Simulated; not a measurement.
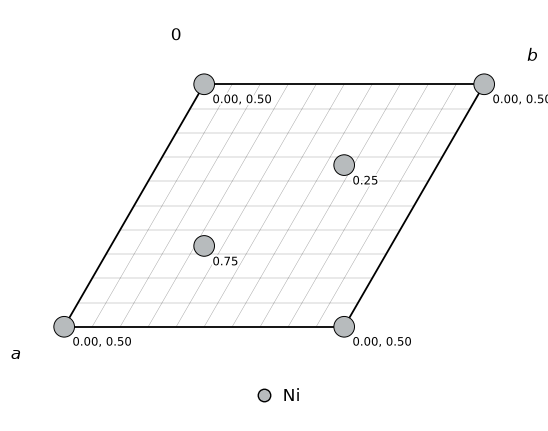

Plan of a unit cell projected along c (a down the page, b across); the numbers are heights as fractions of c, and atoms on the cell's edges are repeated. The grid marks tenths of a and b. Source: the geometry relaxed with the program, DFT, PBE, plane waves (420 eV) with PAW, scalar-relativistic; the starting structure was generated, so it need not be a known form of this composition. Symmetry computed with spglib at a tolerance of 0.002 Å; standard conventional cell.

a = 2.484 Å, b = 2.484 Å, c = 8.139 Å, α = 90.00°, β = 90.00°, γ = 120.00°.

Question: What does the cell contain?

Answer: 4 Ni: Ni, Z = 4.

Question: Which space group?

Answer: No. 194, P6₃/mmc, primitive hexagonal.

Question: Give the independent sites, coordinates to two places.

Answer:
```tsv
atom	site	symmetry	x	y	z
Ni	2a	-3m.	0.00	0.00	0.00
Ni	2c	-6m2	0.33	0.67	0.25
```

Cost: the PBE relaxation behind this (4 atoms in its input) took 46 s (wall time) on one thread (processor not recorded). The program was a development build.
